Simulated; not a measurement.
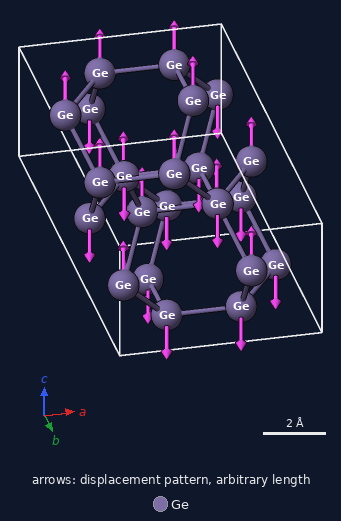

The lowest optical mode of crystalline Ge (a generated structure), space group Cmmm (No. 65), at the zone centre. The pink arrows are the displacements of the atoms (eigenvector over the root of the mass), of arbitrary overall length and sign. A ball-and-stick model of the conventional cell (2 times the calculation's cell), seen from a free direction. Lengths and directions refer to the drawn axes.

Method: DFT PBE, scalar-relativistic, plane waves, PAW.

The input:
```yaml
crystal:
  lattice:
    - [3.4108577692, -7.0661243717, 0.0]
    - [3.4108577692, 7.0661243717, 0.0]
    - [0.0, 0.0, 4.0693951797]
  atoms:
    - { symbol: Ge, position: [0.1484772505, 0.4838570544, 0.0] }
    - { symbol: Ge, position: [0.8515227495, 0.5161429456, 0.0] }
    - { symbol: Ge, position: [0.5161429456, 0.8515227495, 0.0] }
    - { symbol: Ge, position: [0.4838570544, 0.1484772505, 0.0] }
    - { symbol: Ge, position: [0.9044411284, 0.7266115421, 0.5] }
    - { symbol: Ge, position: [0.0955588716, 0.2733884579, 0.5] }
    - { symbol: Ge, position: [0.2733884579, 0.0955588716, 0.5] }
    - { symbol: Ge, position: [0.7266115421, 0.9044411284, 0.5] }
basis:
  ecutwfc: 420
kpoints:
  mp_grid: { grid: [6, 6, 10] }
hamiltonian:
  xc: pbe
scf:
  occupations: { method: gaussian, width: 0.1 }
output:
  eigenvalues: true
phonons:
  method: dfpt
  eigenvectors: true
  qmesh: [1, 1, 2]
  temperatures: { t_max: 1000, t_step: 100 }
  qpath:
    path:
      - [[0.0, 0.0, 0.0], [-0.5, 0.5, 0.0], [-0.30825117, 0.69174883, 0.0]]
      - [[0.30825117, 0.30825117, 0.0], [0.0, 0.0, 0.0], [0.0, 0.0, 0.5], [0.30825117, 0.30825117, 0.5]]
      - [[-0.30825117, 0.69174883, 0.5], [-0.5, 0.5, 0.5], [-0.5, 0.5, 0.0]]
      - [[0.0, 0.0, 0.0], [0.0, 0.5, 0.0], [0.0, 0.5, 0.5], [0.0, 0.0, 0.5], [-0.5, 0.5, 0.5]]
    npoints: 8
```

Run as
```bash
dft run input.yaml --threads 4 --pin off --max-ram 8192MiB --backend cpu --events-out ev --progress --plain --runs-dir out
```

Frequencies are those without the non-analytic (LO–TO) term.

Question: Is this crystal at a minimum with respect to the drawn distortion?

Answer: Yes: this softest mode has a real frequency, and so have all others here. That speaks for this wave vector alone: the rest of the zone isn't judged here. This is the B₃g mode at 1.61 THz, the lowest optical level, Raman-active by symmetry. All motion is along c; atoms of one kind move against one another, with no net shift of any sublattice.

Cost: the PBE phonon run behind this needed 10 min on 4 threads of Arm Neoverse V2, with a peak memory of 4 GiB. The host was shared, and the program was a development build.
